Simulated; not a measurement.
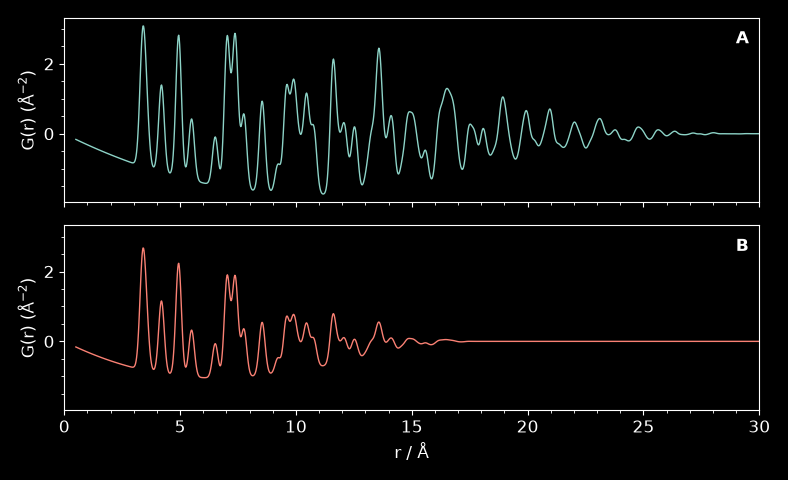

The curve is a calculated X-ray PDF: distances of the static structure, each pair weighted by the product of the atomic numbers (X-ray weights at Q = 0), broadened by Gaussians with σ = 0.12 Å, for spherical particles of Na with the bulk structure: the bulk G(r) is multiplied by the envelope of a sphere of diameter D, 1 − 3r/2D + r³/2D³, with no surface relaxation. The number density is 0.0266 atoms per Å³. It is based on coordinates from a relaxation with the program, DFT PBEsol, scalar-relativistic, plane waves, PAW; the starting structure was generated, so it need not be a known form of this composition.

The diameters are 18 and 30 Å. Which curve belongs to which?

Answer. curve A: 30 Å; curve B: 18 Å. The smaller the particle, the sooner the oscillations die out.

Cost: the PBEsol cell relaxation behind this (2 atoms in its input) needed 37 s on one thread (processor not recorded). The program was a development build.
